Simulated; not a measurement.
# Molecular dynamics of HfO₂ (part 4 of 4)

HfO₂ (disordered cell, 18 atoms in the cell); DFT PBE, scalar-relativistic, plane waves, PAW, no spin polarisation; cutoff 420 eV, 1×1×1 k-mesh, Fermi–Dirac smearing of 0.1241 eV. It belongs to a series of runs on one base structure; here: Langevin dynamics at 1440 K from the last frame before.

Geometry of the input (Å; fractional positions):
```
5.9134  0.0937  -0.0263
0.0937  6.1692  -0.0294
-0.0263  -0.0294  5.6661
Hf 0.2340  0.2763  0.8724
Hf 0.7216  0.0578  0.8603
Hf 0.6338  0.6501  0.0996
Hf 0.4307  0.0773  0.4121
Hf 0.9060  0.2724  0.3683
Hf 0.1494  0.6955  0.5727
O  0.1561  0.0452  0.1942
O  0.9948  0.0447  0.6538
O  0.6398  0.2802  0.5744
O  0.7003  0.7293  0.7967
O  0.3994  0.9835  0.7508
O  0.2245  0.3882  0.5280
O  0.8864  0.6031  0.3734
O  0.6892  0.9259  0.2672
O  0.8771  0.3658  0.0049
O  0.3844  0.7072  0.3575
O  0.2223  0.5674  0.8951
O  0.4834  0.2931  0.1168
```

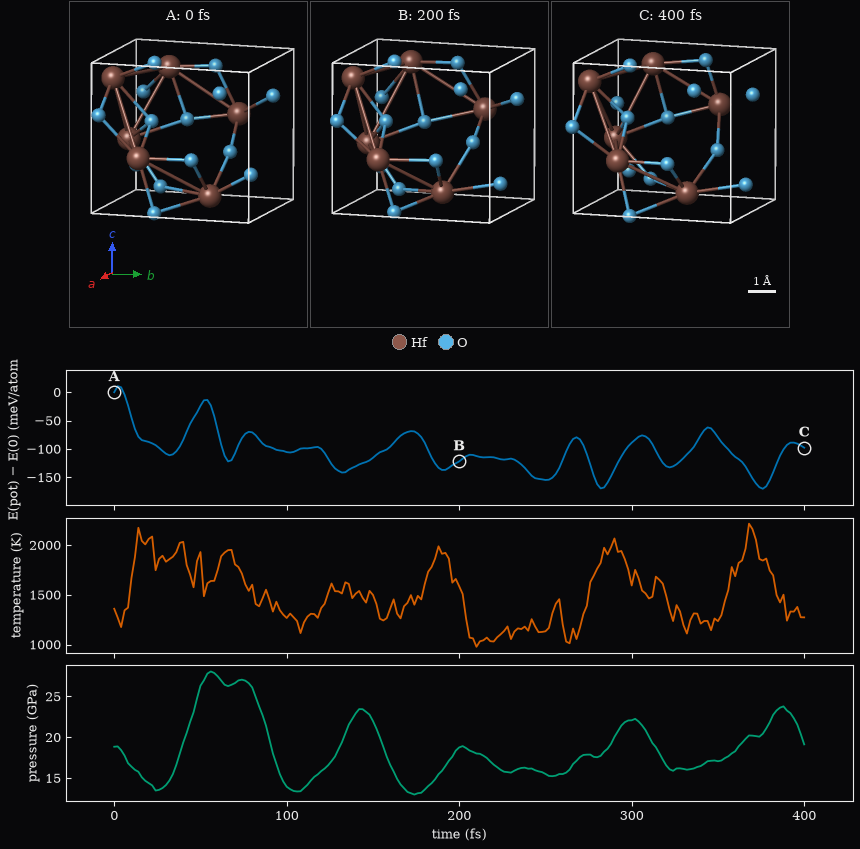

*Frames of the molecular dynamics (ball-and-stick, simulation cell, seen slightly off an axis) above the curves, on which the letters mark them.*

The trajectory kept here has 201 frames over 400 fs. The temperature starts at 1360 K, ranges from 978 to 2215 K and averages 1427 K over the second half. The potential energy ends 97.7 meV/atom below its first value. With the common drift removed, the root-mean-square displacement is 0.35 Å, and O14 has moved furthest (0.61 Å).

```
SCF converged after 5 iterations
Free energy (F): -101162.426323 eV
Harris-Foulkes:  -101162.426333 eV  (|F-HF|=1.03e-5)
Internal energy: -101162.426312 eV  (E = F + TS)
E sigma→0 (E₀):  -101162.426318 eV
Entropy (-TS):   -0.000011 eV (-0.001 meV/atom)
Fermi energy:    16.420039 eV
--- Per-component energies (eV) ---
  E_band       = 18.375534
  E_kinetic    = 4665.803329
  E_local      = -38836.877621  (includes V_loc(G=0)·N_el)
  E_nonlocal   = -6876.209427
  E_hartree    = 17850.559941
  E_xc         = -2694.324229
  E_vxc        = -2738.986004  (∫ρ·V_xc dr)
  E_paw        = -43469.155195  (= ΣΔE_a)
  E_vpaw       = 8103.557343  (= ΣTr[D̂ρ^β])
  E_aug_tail   = 0.029827  (compensation charges beyond the density's cutoff)
  E_ewald      = -31802.252937
  E_smearing   = -0.000011  (= −TS)
  E_closure    = 0.000000  (closes the sum)
  Σ components = -101162.426323   (vs F -101162.426323, Δ=0.00e0)
--- Forces (eV/Å), atoms counted from 1 ---
  atom   1  Hf     0.04492001    -0.92960218     3.32059831
  atom   2  Hf    -1.94644573     0.05793648     0.02693317
  atom   3  Hf    -3.91586197     1.04552875     1.82103597
  atom   4  Hf    -2.68187585    -3.99924777    -1.71316412
  atom   5  Hf     3.08765668    -1.45910335    -1.75091937
  atom   6  Hf     0.84501353     2.09759588    -4.10270534
  atom   7  O      1.12012981    -2.32322496     0.53455283
  atom   8  O     -0.36707276     0.87857510     1.15823260
  atom   9  O     -0.07141189     1.60045374     1.03077837
  atom  10  O      1.65056767     1.49342660    -1.81645307
  atom  11  O     -0.75744860     1.82902369     0.90420436
  atom  12  O     -0.46417973    -2.05806249     0.65930355
  atom  13  O      0.49665761     1.93903764     1.67245906
  atom  14  O      1.57605809    -2.13949804    -0.85266967
  atom  15  O     -1.08149901     0.24511827    -1.22834875
  atom  16  O     -0.18488946     1.34526899     0.87602559
  atom  17  O      1.34668517    -0.99502933     0.75589467
  atom  18  O      1.30323636     1.37322754    -1.29267286
  max |Σ_I F_I| component: 3.09e-3 eV/Å
--- Stress (GPa, compression-positive) ---
       14.874980      -3.020608       5.204796
       -3.020605      20.010627     -11.894272
        5.204787     -11.894276      17.898218
  P = ⅓ Tr σ = 17.5946 GPa (175.946 kbar)
--- MD trajectory: 200 steps, t = 0.0 → 400.0 fs ---
  final state: T = 1273.4 K   F+E_penalty+E_count = -101162.42632293 eV   E_kin = 2.962787 eV
```

## Trajectory as extended XYZ (Å, eV, eV/Å), 5 of the 201 frames kept, from step=0 to step=200
```
18
Lattice="5.9134 0.0937 -0.0263 0.0937 6.1692 -0.0294 -0.0263 -0.0294 5.6661" Properties=species:S:1:pos:R:3:forces:R:3 step=0 time_fs=0.0 energy=-101160.66694 temperature=1360.0 pressure_GPa=18.84
Hf    1.3868    1.7010    4.9290   -3.0558  -4.0856   3.2349
Hf    4.2499    0.3992    4.8539    0.7732   2.1180   0.5515
Hf    3.8061    4.0670    0.5285   -1.0498  -5.1315   3.1836
Hf    2.5435    0.5052    2.3214   -3.3963  -0.4602  -3.4459
Hf    5.3731    1.7543    2.0547    2.8028  -0.2907  -1.4102
Hf    0.9337    4.2882    3.2204   -1.6457   1.6685   1.3729
O     0.9219    0.2880    1.0952   -1.2126   1.6005  -0.1859
O     5.8696    0.3497    3.6769   -0.4331  -0.1710   0.0993
O     3.7944    1.7719    3.2298    0.6853  -0.2908   2.0136
O     4.1886    4.5413    4.4741    1.9222   1.4004  -1.0083
O     2.4341    6.0827    4.2149    0.0836   0.9298  -0.0352
O     1.3500    2.4004    2.9745   -1.2102  -4.6073  -1.4535
O     5.2886    3.7929    2.0746   -0.0045  -1.0299  -0.3969
O     4.1549    5.7691    1.4685    2.0517   3.1152  -2.7418
O     5.2208    2.3385   -0.0061    0.1049  -2.4971   0.3601
O     2.3297    4.3883    1.9949    0.8765   1.3729  -0.4440
O     1.3440    3.4950    5.0493    1.3625   6.1168   0.6739
O     2.8831    1.8503    0.6404    1.3458   0.2387  -0.3683
18
Lattice="5.9134 0.0937 -0.0263 0.0937 6.1692 -0.0294 -0.0263 -0.0294 5.6661" Properties=species:S:1:pos:R:3:forces:R:3 step=50 time_fs=100.0 energy=-101162.56697 temperature=1267.0 pressure_GPa=13.94
Hf    1.1701    1.5638    5.0049    2.1154   0.5412  -1.2432
Hf    4.1877    0.2332    4.6974   -0.9418  -0.2366   1.0086
Hf    3.9077    3.7119    0.6457   -1.3802   2.2805  -0.1315
Hf    2.5859    0.4984    1.9707   -2.9644  -1.2620   0.9095
Hf    5.3702    1.5465    2.0035    2.4136   0.0982   0.8330
Hf    0.9942    4.3293    3.4214   -1.2297  -1.1503  -1.1011
O     0.8797    0.0829    0.7496    1.3508   1.8910   0.9610
O     5.6606    0.1625    3.4350    1.5667  -1.3570   1.1775
O     3.7903    1.7815    3.1343   -0.7030  -2.3627   0.9034
O     4.4264    4.3915    4.5134    0.4001   1.5364   1.2274
O     2.3030    6.1385    3.9926    0.7483  -0.2958   0.4859
O     1.2174    2.1022    2.9749   -1.2302  -0.1505  -0.7920
O     5.0876    3.5480    2.2119    2.1808   0.9727  -0.6710
O     4.3151    5.8465    1.1629   -0.4980   1.3654  -1.3340
O     5.3049    2.1487    0.0966   -0.0228  -0.5238  -2.3380
O     2.3954    4.3032    2.1258    0.7045   1.7480  -1.2541
O     1.7491    3.5868    5.0211   -1.0654   0.1215   0.5166
O     2.9586    1.9275    0.4099   -1.4429  -3.2152   0.8401
18
Lattice="5.9134 0.0937 -0.0263 0.0937 6.1692 -0.0294 -0.0263 -0.0294 5.6661" Properties=species:S:1:pos:R:3:forces:R:3 step=100 time_fs=200.0 energy=-101162.86212 temperature=1585.9 pressure_GPa=18.76
Hf    1.2063    1.6475    4.9894    2.7050  -0.4084  -2.2099
Hf    4.2600    0.3439    4.7661   -0.0787   1.6629  -0.6023
Hf    3.8346    3.7214    0.5663   -0.3644   2.2467  -0.5577
Hf    2.4362    0.3854    2.0516    2.5673   1.6279   1.1985
Hf    5.5643    1.7430    1.9428   -2.4509  -0.1321   2.0050
Hf    0.9016    4.4447    3.3088   -1.6934  -2.6807   2.4274
O     0.8190    0.3890    0.9217   -0.0679  -0.6259  -2.1453
O     6.0020    0.2576    3.3903   -1.0841   0.1926   1.5956
O     3.9083    1.5193    3.1384    0.9821   1.6972  -0.9999
O     4.5269    4.6197    4.5920    0.1923  -2.1984   0.4854
O     2.4974    6.1918    4.0088   -1.5375  -0.2446   2.6139
O     1.3454    2.2296    2.7713   -0.5258  -0.3597   1.3875
O     5.3356    3.9184    1.9843   -0.8227  -1.5913  -0.3846
O     4.1577    6.0740    1.0541    1.1504  -2.1732   0.0256
O     5.2852    2.2901   -0.0464   -0.2698  -0.6839  -0.3304
O     2.4130    4.4538    2.2766    2.5218   0.5913  -3.4312
O     1.5750    3.5780    5.1036    0.2174   1.2313  -0.4617
O     2.9563    1.7508    0.4516   -1.4418   1.8473  -0.6153
18
Lattice="5.9134 0.0937 -0.0263 0.0937 6.1692 -0.0294 -0.0263 -0.0294 5.6661" Properties=species:S:1:pos:R:3:forces:R:3 step=150 time_fs=300.0 energy=-101162.26875 temperature=1593.7 pressure_GPa=22.08
Hf    1.3396    1.6390    4.9918    1.7329   0.2960  -0.7266
Hf    4.2923    0.2012    4.4362    0.7086   2.0217  -1.3355
Hf    3.8200    3.9083    0.4311    0.9454  -3.1860   0.4551
Hf    2.5295    0.3556    1.9386    0.8802   3.5094   2.0721
Hf    5.4863    1.4782    1.7780   -2.7971   2.2292  -1.2206
Hf    0.9395    4.1561    3.2196   -2.2774   0.1094  -1.0309
O     0.9240    0.3116    0.8693    1.4481  -1.0403  -2.3958
O     5.7277   -0.1221    3.0447   -0.0251  -0.5947   0.3833
O     3.8711    1.8512    2.8324   -0.3526  -2.7460   2.6045
O     4.7963    4.3772    4.5512    0.5679  -0.0131  -1.7506
O     2.4321    6.0304    4.2202   -0.4972   1.6969  -1.7558
O     1.0703    1.9480    2.9429    1.9756   0.3767   1.6342
O     5.7179    3.5054    1.5632   -2.1398   0.7268  -0.3893
O     4.0960    5.8762    0.5739   -0.3946   1.7629   4.6468
O     5.3053    1.9178   -0.4254    0.2076  -0.9174   0.3050
O     2.4461    4.6109    2.1179    1.8147  -1.6745  -1.6765
O     1.7293    3.6457    4.8824    1.0376  -1.2511   1.7167
O     3.0444    2.0412    0.6893   -2.8360  -1.3089  -1.5365
18
Lattice="5.9134 0.0937 -0.0263 0.0937 6.1692 -0.0294 -0.0263 -0.0294 5.6661" Properties=species:S:1:pos:R:3:forces:R:3 step=200 time_fs=400.0 energy=-101162.42632 temperature=1273.4 pressure_GPa=19.13
Hf    1.5446    1.5794    4.7922    0.0449  -0.9296   3.3206
Hf    4.6343    0.0657    4.5023   -1.9464   0.0579   0.0269
Hf    3.9864    3.6882    0.3883   -3.9159   1.0455   1.8210
Hf    2.5050    0.4291    2.0982   -2.6819  -3.9992  -1.7132
Hf    5.3079    1.3831    1.6732    3.0877  -1.4591  -1.7509
Hf    0.8256    3.9665    3.2784    0.8450   2.0976  -4.1027
O     0.9556    0.4774    0.6244    1.1201  -2.3232   0.5346
O     6.0602   -0.1583    2.9845   -0.3671   0.8786   1.1582
O     3.9884    1.3503    3.1039   -0.0714   1.6005   1.0308
O     4.6913    4.1568    4.3724    1.6506   1.4934  -1.8165
O     2.7248    5.8353    4.0245   -0.7574   1.8290   0.9042
O     1.3169    2.0868    2.7606   -0.4642  -2.0581   0.6593
O     5.3469    3.3371    1.6605    0.4967   1.9390   1.6725
O     4.1528    6.0254    0.8491    1.5761  -2.1395  -0.8527
O     5.3733    1.8826   -0.3684   -1.0815   0.2451  -1.2283
O     2.3997    4.3670    1.8104   -0.1849   1.3453   0.8760
O     1.4026    3.5818    5.0126    1.3467  -0.9950   0.7559
O     2.9127    1.9270    0.6782    1.3032   1.3732  -1.2927
```

## Results in brief

```tsv
quantity	value
outcome	finished
mean temperature over the second half	1427 K
trajectory	200 steps, 400 fs
ensemble	nvt_langevin
temperature in the input	1440.0 K
time step	2.0 fs
electrons treated	228
potential energy (free energy of the electrons) (last step)	−101162.4263 eV
Fermi energy (last step)	16.420 eV
pressure (without the kinetic term) (last step)	17.59 GPa
largest force (length of the vector) (last step)	5.111 eV/Å
wall time	3.9 min (CPU time 6.6 min)
peak memory	0.41 GiB
```

## Remarks

The k-point mesh is coarse (a preliminary or cheap run), so energies and forces are approximate. The program warns: the SCF threshold is loose for the printed forces; the SCF threshold is looser than advised for the printed stress. Spin–orbit coupling is left out, which matters for Hf. So short a trajectory is not equilibrated. The logged temperature at the start can lie below the typed one, since it is counted over all degrees of freedom.

Hardware used: 2 threads of Intel Xeon at 2.7 GHz. The host was shared with other jobs. The program was a development build.
